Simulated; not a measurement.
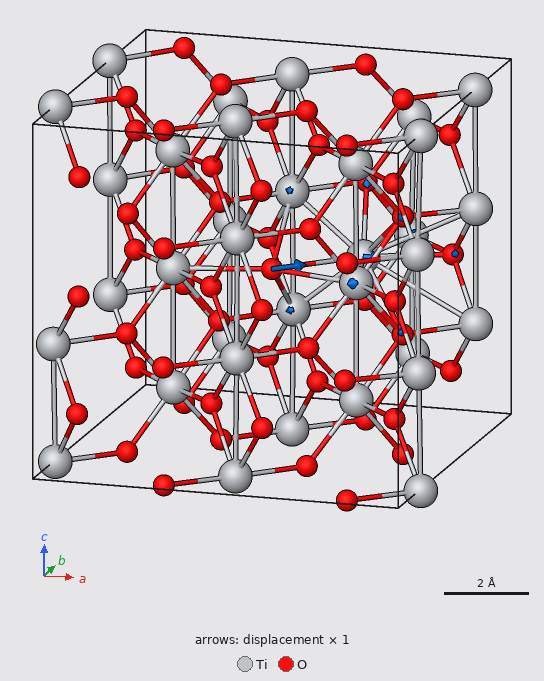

This is a relaxation of a defect cell of composition Ti25O48. The starting structure is drawn; blue arrows show the displacements, at their true length.

Style: ball-and-stick. Shown: the cell of the calculation (origin shifted), slightly off an axis.

Theory: DFT, PBEsol, PAW, plane waves. Settings: plane-wave cutoff 420 eV; k-point mesh 1 × 1 × 1; mesh shifted by (0.25, 0.25, 0.25); collinear spin; atoms relaxed in a fixed cell; force threshold 0.03 eV/Å; at most 80 steps.

Atoms of which element are displaced furthest, and by how much?

Oxygen: up to 0.96 Å, against 0.50 Å for titanium.

Describe the change and its energy.

The largest move is that of an O atom, 0.96 Å along [1 1 0]. Largest moves by element: O 0.96 Å, Ti 0.50 Å. The lattice vectors keep their values. Among the contacts that change: O–Ti 2.375 → 3.254 Å, Ti–Ti 2.301 → 2.904 Å, Ti–Ti 2.323 → 2.914 Å, O–Ti 2.468 → 1.907 Å. Near contacts open: O–Ti (2.38 → 3.25 Å). Among the angles between lasting bonds that change: Ti–O–Ti 57.5° → 93.8°, Ti–O–Ti 99.6° → 132.7°, Ti–O–Ti 101.1° → 132.6°. After 11 geometry steps the energy has fallen by 9.882 eV per cell of the calculation. Largest force component: 7.3 eV/Å at the start, 0.011 eV/Å at the end. Cost: 38 s on 1 × NVIDIA GB300 Max-Q with 8 threads of Arm Neoverse-V2, peak memory 2.1 GiB.
